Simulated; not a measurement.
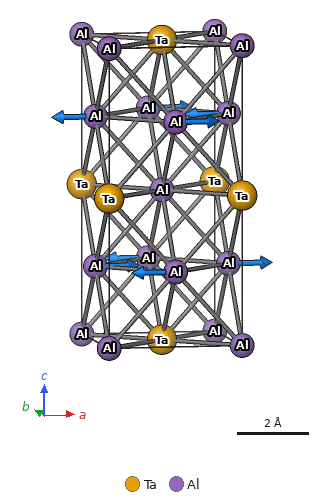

One vibrational mode of solid TaAl₃ (a generated structure) at the zone centre. The blue arrows are the displacements of the atoms (eigenvector over the root of the mass), of arbitrary overall length and sign. A ball-and-stick model of the conventional cell (2 times the calculation's cell), seen slightly off an axis. Lengths and directions refer to the drawn axes.

Computed with DFT PBE, scalar-relativistic, plane waves, PAW. Settings: plane-wave cutoff 420 eV; k-point mesh 16 × 16 × 16; occupations fermi dirac; smearing width 0.15 eV; no spin polarisation.

The frequencies depend somewhat on the k-mesh and the smearing.

### Give the symmetry, activity and frequency of this mode.

This is the E_g mode (doubly degenerate; one member of the set is drawn) at 348 cm⁻¹, the highest optical level, Raman-active by symmetry. The Ta and Al (2a) atoms stay at rest; all motion is along a; atoms of one kind move against one another, with no net shift of their sublattice.

The PBE phonon run behind this took 4.2 min of wall time on one thread of Intel Xeon 6975P-C (Granite Rapids), with a peak memory of 2 GiB. Command: `dft run input.yaml --threads 1 --pin off --max-ram 2560MiB --backend cpu --events-out ev --progress --plain --runs-dir out`. The host was shared, so the time is rough. The program was a development build.
